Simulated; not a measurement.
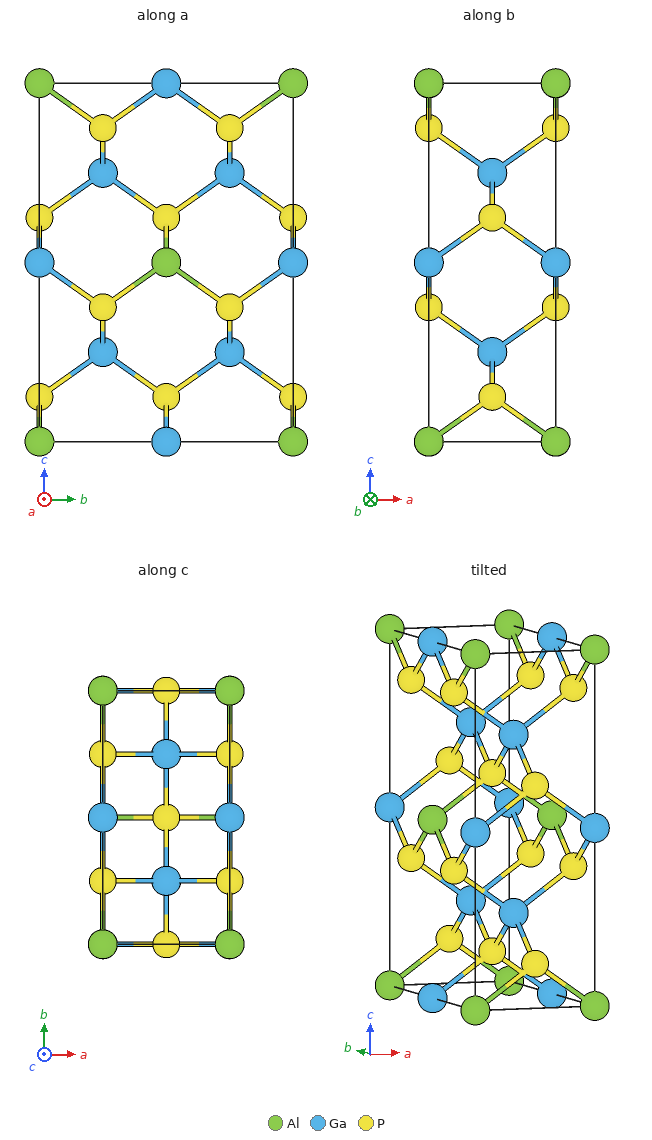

Crystal structure, ball-and-stick style, seen along the a axis, along the b axis, along the c axis and slightly off an axis. The parallelepiped is the conventional unit cell.

Lattice parameters: a = 3.862 Å, b = 7.721 Å, c = 10.910 Å, α = 90.00°, β = 90.00°, γ = 90.00°. Put a along x and b in the xy plane.

> Put the structure into a POSCAR file.

```
Al Ga P
1.0
     3.862    0.000    0.000
     0.000    7.721    0.000
     0.000    0.000   10.910
Al Ga P
2 6 8
Direct
  0.0000 0.5000 0.5003
  0.0000 0.0000 0.0003
  0.5000 0.2502 0.7500
  0.5000 0.7498 0.7500
  0.0000 0.5000 0.9998
  0.5000 0.7502 0.2500
  0.5000 0.2498 0.2500
  0.0000 0.0000 0.4998
  0.5000 0.5000 0.6250
  0.0000 0.2499 0.8750
  0.0000 0.7501 0.8750
  0.5000 0.5000 0.1249
  0.5000 0.0000 0.1250
  0.0000 0.7499 0.3750
  0.0000 0.2501 0.3750
  0.5000 0.0000 0.6249
```

It derives from a structure type filled with these elements by a generator (whether the compound takes this form wasn't checked). Earlier steps of the study, as a rule a relaxation of our own, may have changed the cell and positions, so they can lie some per cent off the listed ones. An electronic-structure calculation with the program was run on it.
